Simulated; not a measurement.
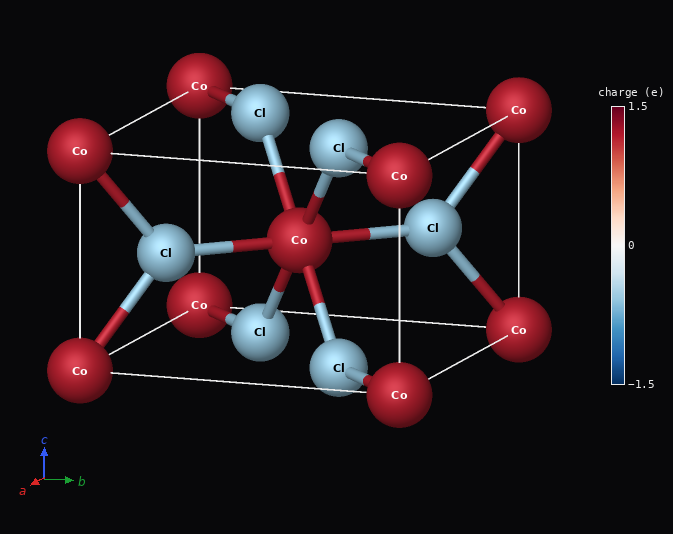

Shown here is a ball-and-stick view of the crystal, taken slightly off an axis. The frame is the simulation cell; atoms at its boundary are shown with their periodic copies. The atoms of this CoCl2 cell are coloured by their Bader charge.

Method used: DFT, PAW plane waves, PBE+U. It ran with plane-wave cutoff 420 eV, a 4×4×6 grid in reciprocal space, Fermi-Dirac smearing of 0.02 eV, U_eff = 2.25 eV on Co d, collinear spins. The state is antiferromagnetic.

Summarise the charge transfer.

Answer. Most positive: Co; most negative: Cl. Charges: about Co +1.2 e; Cl -0.6 e.

The model is a generated cell, made by putting these elements into a known structure type (the compound may or may not exist in this form); its atoms and cell weren't optimised. The program was used for an electronic-structure calculation on it.

Run time: the run behind this (6 atoms in its input) took 51 s of wall time on one thread (processor not recorded). The program was a development build.
